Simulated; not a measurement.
Run report: K$_{2}$IrCl$_{6}$, band-structure calculation (part 1 of 2)

- system: K$_{2}$IrCl$_{6}$ (9 atoms in the cell)
- method: DFT with r2SCAN, PAW plane waves, Ueff = 3.07 eV on Ir d, spin-polarised

The structure is a generated one, with these elements put on the sites of a known structure type; it need not be a known phase. Figures and captions count atoms from 1; the log counts them from 0 in places.

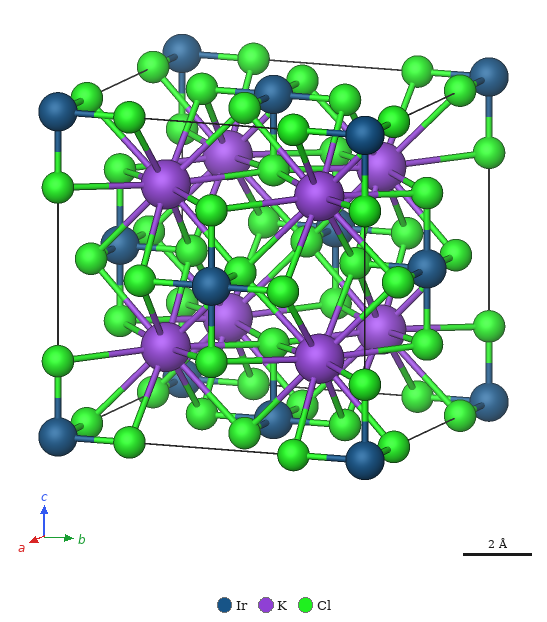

**Figure 1.** The structure as given in the input (ball-and-stick view of the cell 4 times as large as that of the calculation, set on its symmetry axes, seen slightly off an axis).

Summary:

- outcome: converged
- space group (tolerance 0.01 Å): Fm-3m (225)
- electrons treated: 77
- free energy: −21545.5646 eV
- Fermi energy: 3.188 eV
- net moment of the cell: 1.00 μB
- integrated absolute moment: 1.14 μB
- pressure: 1.36 GPa
- electronic character: gap of 1.03 eV
- largest force (length of the vector): 0.625 eV/Å
- hardware: 2 threads of Intel Xeon @ 2.50GHz (Skylake/Cascade Lake), 64 GiB of memory available, shared host
- wall time: 4 min (CPU time 8.4 min)
- peak memory: 2.5 GiB

Notes:

The program warns: no lower state was ruled out. Spin–orbit coupling is left out, which matters for Ir.

Input file:
```yaml
crystal:
  lattice:
    - [0.0, 4.93722634, 4.93722634]
    - [4.93722634, 0.0, 4.93722634]
    - [4.93722634, 4.93722634, 0.0]
  atoms:
    - { symbol: Ir, position: [0.0, 0.0, 0.0], spin: 5.0 }
    - { symbol: K, position: [0.25, 0.25, 0.25] }
    - { symbol: K, position: [0.75, 0.75, 0.75] }
    - { symbol: Cl, position: [0.767131126, 0.232868874, 0.232868874] }
    - { symbol: Cl, position: [0.232868874, 0.767131126, 0.767131126] }
    - { symbol: Cl, position: [0.232868874, 0.767131126, 0.232868874] }
    - { symbol: Cl, position: [0.767131126, 0.232868874, 0.767131126] }
    - { symbol: Cl, position: [0.232868874, 0.232868874, 0.767131126] }
    - { symbol: Cl, position: [0.767131126, 0.767131126, 0.232868874] }
  symmetry: { detect: false, time_reversal: true }
kpoints:
  mp_grid: { grid: [4, 4, 4], shift: [0, 0, 0] }
  band_path:
    path:
      - [0.0, 0.0, 0.0]
      - [0.5, 0.0, 0.5]
      - [0.625, 0.25, 0.625]
      - [0.375, 0.375, 0.75]
      - [0.0, 0.0, 0.0]
      - [0.5, 0.5, 0.5]
      - [0.5, 0.25, 0.75]
      - [0.5, 0.0, 0.5]
    npoints: 10
magnetization:
  spin_polarized: true
scf:
  occupations: { method: fermi_dirac }
  lower_state_search: "off"
  max_iter: 200
hamiltonian:
  pseudopotentials: { kind: paw }
  xc: r2scan
  hubbard:
    projectors: all-electron-ortho-atomic
    sites: [{ species: Ir, l: d, u_eff: 3.07 }]
basis:
  ecutwfc: 500
  fft_grid_basis: typed
output:
  forces: true
  stress: true
  eigenvalues: true
  bader: true
  populations: true
  elf: true
  write_potential: true
  volumetric_format: npy
  dos:
    e_range: [-12, 8]
    de: 0.05
    projected: { site_lists: { Cl: [Cl], Ir: [Ir], K: [K] } }
checkpoint:
  read: saved_state
```

Launch command:
```bash
dft run input.yaml --threads 2 --pin off --max-ram 5120MiB --backend cpu --events-out ev --progress --plain --runs-dir out
```

Output:
```
Ir: projections on atomic orbitals take those of the free atom [Kr 4d10 4f14] 5s2 5p6 5d7 6s2, of charge +0.00 (hamiltonian.pseudopotentials.projection_atoms); the dataset's partial waves leave at most 8.4e-5 of an orbital's norm unspanned inside its sphere
K: projections on atomic orbitals take those of the free atom [Ne] 3s2 3p6 4s1, of charge +0.00 (hamiltonian.pseudopotentials.projection_atoms); the dataset's partial waves leave at most 2.3e-7 of an orbital's norm unspanned inside its sphere
Cl: projections on atomic orbitals take those of the free atom [Ne] 3s2 3p5, of charge +0.00 (hamiltonian.pseudopotentials.projection_atoms); the dataset's partial waves leave at most 2.1e-7 of an orbital's norm unspanned inside its sphere
Engine: dft, x86_64-unknown-linux-gnu
Pseudopotentials: kind: paw
Pseudopotential: Ir, paw, valence charge 17, recommended cutoff 500 eV (meta_gga), Ir.paw
Pseudopotential: K, paw, valence charge 9, recommended cutoff 500 eV (meta_gga), K.paw
Pseudopotential: Cl, paw, valence charge 7, recommended cutoff 500 eV (meta_gga), Cl.paw
Functional definition: r2SCAN
  parameter k0 = 0.174
  parameter k1 = 0.065
  parameter a1 = 4.9479
  exchange = r2scan_x(k0 = k0, k1 = k1, a1 = a1)
  correlation = r2scan_c
Crystal: 9 atoms, lattice volume = 240.702 Å³
Basis set: ecut = 500 eV, 6183 PW (Γ), exchange–correlation on 216×216×216 points (64 copies of the dense FFT grid, shifted against one another)
Bands: 50, of which v1, the nominal top of the filled ones, is band 39 counted from 1 (38 counted from 0)
Symmetry: 1 space group operations
k-points: 36 of 64 (time reversal used)
Non-local potential: Ir, projectors of the file, l = 0: 3, l = 1: 2, l = 2: 2, l = 3: 1
Non-local potential: K, projectors of the file, l = 0: 3, l = 1: 2, l = 2: 2
Non-local potential: Cl, projectors of the file, l = 0: 2, l = 1: 2, l = 2: 2
PAW form: soft (Blöchl's): semilocal exchange-correlation on the pseudo side does not see the compensation charge
PAW frozen core: Ir, regenerated for the run's functional (the file was generated under x = pbe(κ = 0.804, μ = 0.2195149727645171), c = pbe(β = 0.06672455060314922))
PAW frozen core: K, regenerated for the run's functional (the file was generated under x = pbe(κ = 0.804, μ = 0.2195149727645171), c = pbe(β = 0.06672455060314922))
PAW frozen core: Cl, regenerated for the run's functional (the file was generated under x = pbe(κ = 0.804, μ = 0.2195149727645171), c = pbe(β = 0.06672455060314922))
PAW one-centre angular grid: Ir, 590 points (default); XC on 160 Gauss nodes
PAW one-centre angular grid: K, 302 points (default); XC on 160 Gauss nodes
PAW one-centre angular grid: Cl, 302 points (default); XC on 160 Gauss nodes
Initial density: read from a saved state, or passed on in memory by an earlier SCF of this step, an earlier step, the calling program or the single point that the run made first
Starting moments: Σ|m| = 5 μB on 1 of 9 sites; this step starts from the density that it was given
Initial wavefunctions: pseudopotential atomic-orbital guess
Functional: x = r2scan, c = r2scan; τ floored in thin density (d = 2e-4 eV/Å³)
iter 1 solved again at ethr=7.58e-6 eV; its pass at ethr=3.10e-3 eV (dr2=5.84e-3 eV) is discarded
SCF iter   1: F=-21545.538449 eV  HF=-21544.976314 eV  |F-HF|=5.62e-1  |Δ(HF+E_count)|=         —  Δρ=3.44e-3 (↑3.30e-3 ↓3.44e-3)  dr2=5.82e-3  dr2_τ=3.50e-3  dr2_m=6.42e-3  M=1.000 μB ∫|m|=1.138 μB  β_m=0.30  ethr=7.58e-6  ⟨swp⟩=3.2  Hψ=26316  notcnv=0
preconditioner: auto → Resta (q_TF=auto, 2.256 Å⁻¹)  ε∞=3.0  [insulator: Δε(μ)=1.019 eV  Ē_g=13.762 eV  σ=0.100 eV  W_gap=0.99  n_scr=58 (ndim 8)  ℏωp=19.3 eV  f_vac=0.059  D(μ)=0.02/eV (n_scr^D=0)  ε∞_Penn≈3.0]
spin=Collinear: Resta preconditioning applied to the charge; magnetization (m = ρ↑ − ρ↓) channel mixes plain (no charge-response kernel on spin).
SCF iter   2: F=-21545.555786 eV  HF=-21545.412100 eV  |F-HF|=1.44e-1  |Δ(HF+E_count)|=   4.36e-1  Δρ=2.49e-3 (↑2.38e-3 ↓2.49e-3)  dr2=2.91e-3  dr2_τ=2.58e-1  dr2_m=3.40e-3  M=1.000 μB ∫|m|=1.140 μB  β_m=0.30  ethr=7.55e-6  ⟨swp⟩=2.6  Hψ=7707  notcnv=0  κ⁻¹=1.0e0(r=1)
SCF iter   3: F=-21545.562427 eV  HF=-21545.520968 eV  |F-HF|=4.15e-2  |Δ(HF+E_count)|=   1.09e-1  Δρ=1.53e-3 (↑1.45e-3 ↓1.53e-3)  dr2=9.80e-4  dr2_τ=1.56e-3  dr2_m=1.72e-3  M=1.000 μB ∫|m|=1.137 μB  β_m=1.00  ethr=3.79e-6  ⟨swp⟩=2.5  Hψ=7436  notcnv=0  κ⁻¹=5.1e-1(r=2)
SCF iter   4: F=-21545.564668 eV  HF=-21545.564413 eV  |F-HF|=2.55e-4  |Δ(HF+E_count)|=   4.34e-2  Δρ=2.28e-4 (↑2.21e-4 ↓2.28e-4)  dr2=4.98e-5  dr2_τ=2.33e-5  dr2_m=4.55e-6  M=1.000 μB ∫|m|=1.136 μB  β_m=1.00  ethr=1.27e-6  ⟨swp⟩=2.1  Hψ=7556  notcnv=0  defer=5  κ⁻¹=8.3e-2(r=3)
SCF iter   5: F=-21545.564613 eV  HF=-21545.564588 eV  |F-HF|=2.48e-5  |Δ(HF+E_count)|=   1.75e-4  Δρ=4.74e-5 (↑4.56e-5 ↓4.74e-5)  dr2=9.01e-6  dr2_τ=5.93e-7  dr2_m=1.03e-7  M=1.000 μB ∫|m|=1.137 μB  β_m=1.00  ethr=6.46e-8  ⟨swp⟩=2.0  Hψ=6380  notcnv=0  defer=7  κ⁻¹=3.5e-3(r=4)
SCF iter   6: F=-21545.564616 eV  HF=-21545.564611 eV  |F-HF|=4.80e-6  |Δ(HF+E_count)|=   2.27e-5  Δρ=2.33e-5 (↑2.33e-5 ↓2.29e-5)  dr2=2.85e-6  dr2_τ=1.15e-7  dr2_m=1.55e-8  M=1.000 μB ∫|m|=1.137 μB  β_m=1.20  ethr=1.17e-8  ⟨swp⟩=2.0  Hψ=5036  notcnv=0  defer=7
Mixer restart at iter 6: flushing history
spin-set hold released at iteration 6 (site moments contracting): the magnetisation degrees of freedom join the quasi-Newton model from the next iteration; the mixer history was flushed
SCF iter   7: F=-21545.564616 eV  HF=-21545.564613 eV  |F-HF|=2.87e-6  |Δ(HF+E_count)|=   2.46e-6  Δρ=1.68e-5 (↑1.68e-5 ↓1.68e-5)  dr2=1.64e-6  dr2_τ=6.00e-8  dr2_m=3.67e-9  M=1.000 μB ∫|m|=1.137 μB  β_m=1.20  ethr=3.70e-9  ⟨swp⟩=1.0  Hψ=3584  notcnv=0  defer=7  κ⁻¹=1.0e0(r=1)
SCF iter   8: F=-21545.564617 eV  HF=-21545.564616 eV  |F-HF|=2.77e-7  |Δ(HF+E_count)|=   3.07e-6  Δρ=5.02e-6 (↑5.02e-6 ↓4.89e-6)  dr2=2.88e-7  dr2_τ=4.48e-9  dr2_m=2.76e-10  M=1.000 μB ∫|m|=1.137 μB  β_m=1.20  ethr=2.13e-9  ⟨swp⟩=2.1  Hψ=5886  notcnv=0  defer=7  κ⁻¹=5.9e-2(r=2)
SCF iter   9: F=-21545.564617 eV  HF=-21545.564617 eV  |F-HF|=5.64e-9  |Δ(HF+E_count)|=   3.47e-7  Δρ=2.30e-6 (↑2.30e-6 ↓2.29e-6)  dr2=3.65e-8  dr2_τ=1.08e-9  dr2_m=5.82e-11  M=1.000 μB ∫|m|=1.137 μB  ethr=1.30e-10  ⟨swp⟩=13.4  Hψ=24475  notcnv=0
SCF 1 converged in 9 iterations: F = -21545.564617 eV  dr2 = 3.65e-8
  greatest PAW one-centre occupation: 1.002 electrons in one spin orbital (limit 2), on the Ir atom at site 0 (counted from 0), in its partial waves of l = 1
```

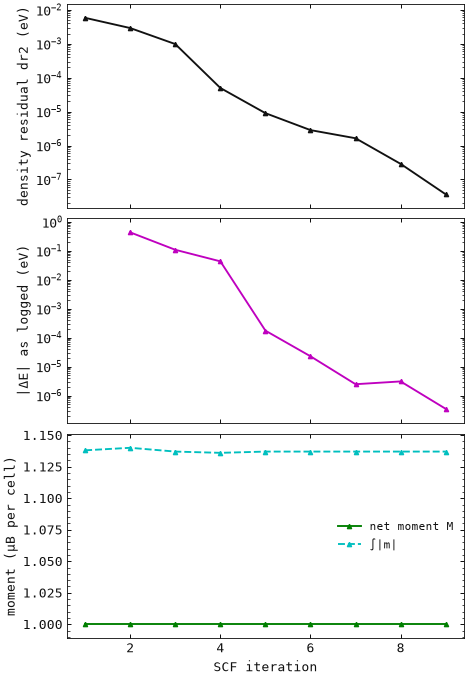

**Figure 2.** Convergence of the self-consistent field: density residual dr2, size of the energy change and magnetic moment against the SCF iteration. The residual falls at every step. The net moment stays at 1.0 μB per cell.

```
NSCF: frozen V_eff on 71 k-points
this state was not tested for a lower state beside it, because the mixer in use, unlike msr1, does not test its closes by its own steps (another_mixer; see scf.mixing.algorithm and scf.lower_state_search)
SCF converged after 9 iterations
Magnetization: 0.9996 μB (38.9998 up, 38.0002 down)
Absolute magnetization: 1.1365 μB (∫|ρ↑−ρ↓|, with the PAW one-centre terms)
Spin contamination: 0.0063 ħ² per cell (⟨S²⟩ above its minimum at these occupations)
Per-site moments (μB) at R_I (Å): [(0.61645177378153, 0.9485242292451265), (0.0020299334504422675, 1.4417873604074656), (0.0020299331228264468, 1.4417873604074651), (0.025496826698775725, 0.9485242292451265), (0.025496831808091702, 0.9485242292451265), (0.025486948325239563, 0.9485242292451265), (0.02548694597191205, 0.9485242292451265), (0.025485605471673996, 0.9485242292451265), (0.02548560697413012, 0.9485242292451265)]
Free energy (F): -21545.564617 eV
Harris-Foulkes:  -21545.564617 eV  (|F-HF|=5.64e-9)
Internal energy: -21545.562790 eV  (E = F + TS)
E sigma→0 (E₀):  -21545.563703 eV
Entropy (-TS):   -0.001826 eV (-0.203 meV/atom)
Fermi energy:    3.188247 eV
--- Per-component energies (eV) ---
  E_band       = -818.671148
  E_kinetic    = 2096.240661
  E_local      = -6019.636059  (includes V_loc(G=0)·N_el)
  E_nonlocal   = 269.470474
  E_hartree    = 2265.479973
  E_xc         = -1147.237391
  E_vxc        = -1512.882475  (∫ρ·V_xc dr)
  E_hubbard    = 1.934977  (on-site DFT+U / exact-exchange correction)
  E_vhub       = -7.409163  (the Hubbard potential's part of the band-sum identity)
  E_paw        = -14824.102014  (= ΣΔE_a)
  E_vpaw       = -260.935922  (= ΣTr[D̂ρ^β])
  E_aug_tail   = 0.000206  (compensation charges beyond the density's cutoff)
  E_vtau       = 85.522192  (kinetic-family band-sum trace: ∫τ·v_τ [+ j·A + Jᵃ·Aᵃ] dr)
  E_ewald      = -4186.185912
  E_core_change = -1.527704  (= ΣΔE_core)
  E_smearing   = -0.001826  (= −TS)
  E_closure    = -0.000000  (closes the sum)
  Σ components = -21545.564617   (vs F -21545.564617, Δ=0.00e0)
```
